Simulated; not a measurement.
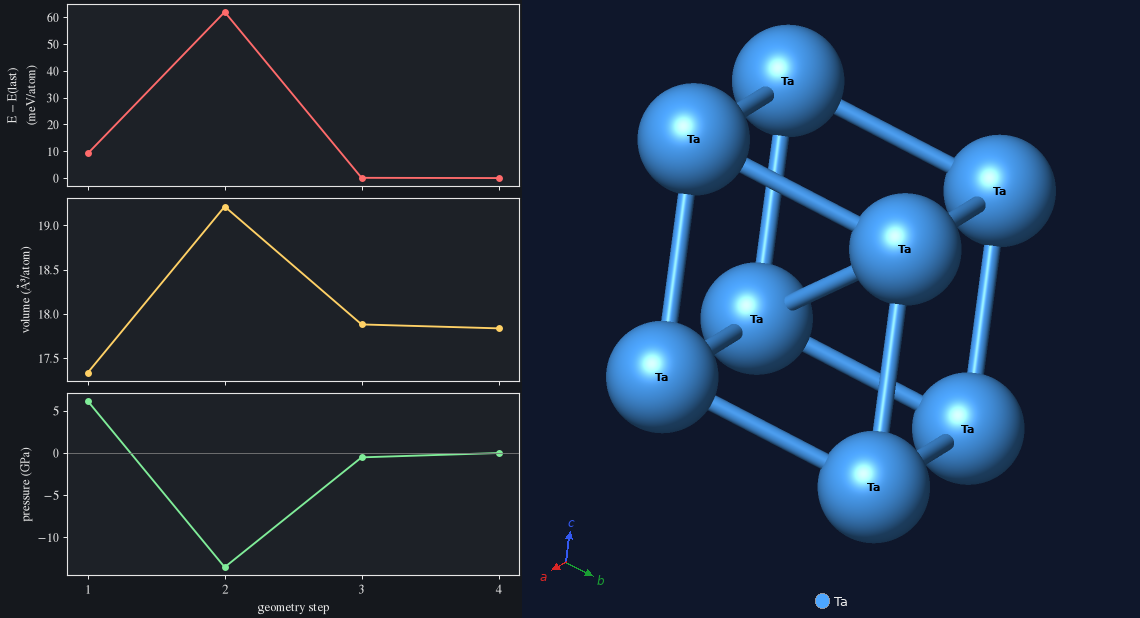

Beside the plot: the structure at the start.

History of a geometry optimisation. Atoms and cell relax. A closing SCF on a freshly chosen basis isn't drawn.

```
crystal:
  lattice:
    - [-1.630411721, 1.630411721, 1.630411721]
    - [1.630411721, -1.630411721, 1.630411721]
    - [1.630411721, 1.630411721, -1.630411721]
  atoms:
    - { symbol: Ta, position: [0.0, 0.0, 0.0] }
kpoints:
  mp_grid: { grid: [16, 16, 16] }
scf:
  occupations: { method: fermi_dirac, width: 0.08 }
  convergence: { dr2_threshold: 1.0e-06 }
hamiltonian:
  xc: r2scan
  pseudopotentials: { kind: paw }
  dispersion: d3bj
output:
  forces: true
  stress: true
relax:
  f_tol: 0.005
  max_steps: 80
  cell: {}
```

Command:
```bash
dft run input.yaml --threads 1 --pin off --max-ram 2048MiB --backend cpu --events-out ev --progress --plain --runs-dir out
```

**How did it end, and what did it gain?**

The optimisation met its thresholds at geometry 4, counting the start as the first. The energy fell by about 9.2 meV/atom from the first step to the last. Step 2 went uphill and was rejected by the line search. All forces vanish by symmetry, so only the cell moves.

**What happens to the cell?**

The volume grows from 17.3 to 17.8 Å³ per atom (+3 %), overshooting to 19.2 at step 2, as the pressure goes from 6.1 GPa to about 0 GPa. The start was compressed.

Timing: the calculation behind this needed 7.8 s of wall time on one thread of AMD EPYC 9R14 (Zen 4), with a peak memory of 0.45 GiB. The host was shared, so the time is rough. The program was a development build.
